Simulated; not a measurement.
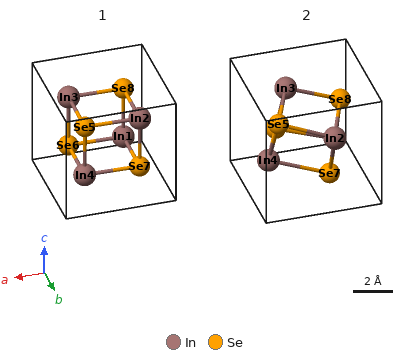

Two geometries of a crystal of InSe (built on the FeSi (B20)_198 type) (coarse preliminary run), drawn at one scale. One is the start of a relaxation, the other its converged end. Style: ball-and-stick. Shown: the cell of the calculation, from a free direction.

Computed with DFT PBE, scalar-relativistic, plane waves, PAW. Set-up: plane-wave cutoff 420 eV; k-point mesh 4 × 4 × 4; occupations gaussian; smearing width 0.1 eV; no spin polarisation; cell and atoms relaxed; force threshold 0.04 eV/Å; at most 70 steps.

**Which geometry has the lower energy?**

Structure 1 is the relaxed one. Case: FeSi (B20) type (P2_13, No. 198). Over 8 accepted moves (9 points after the start) the energy falls by 464 meV per atom. Largest force component: 0.35 eV/Å at the start, 0.015 eV/Å at the end. Pressure: −5.46 GPa at the start and −0.11 GPa at the end. At 1 point the geometry stayed and the basis and grid were re-selected for the new cell (energy shift of 0.7 meV per atom at most each time). The largest moves relative to the cell, 1.16 Å, are those of In1, In2, In3 and In4. In2 goes along [−1 −1 1]. Largest moves by element: In 1.16 Å, Se 0.95 Å. The drawn cell changes as follows: a = b = c 6.268 → 5.946 Å (−5.1 %); the volume changes by −14.6 %. Near-neighbour distances that change, for instance: In1–Se5 3.143 → 5.085 Å, In1–Se6 3.527 → 2.979 Å, In1–Se6 (another image) 3.279 → 2.967 Å. Near contacts open: In1–Se5 (3.14 → 5.09 Å), In2–Se6 (3.14 → 5.09 Å), In3–Se7 (3.14 → 5.09 Å), In4–Se8 (3.14 → 5.09 Å). The space group stays P2_13 (No. 198). The run took 3.2 min on 1 thread of Intel(R) Xeon(R) Platinum 8488C (Sapphire Rapids) (shared host), peak memory 0.56 GiB.
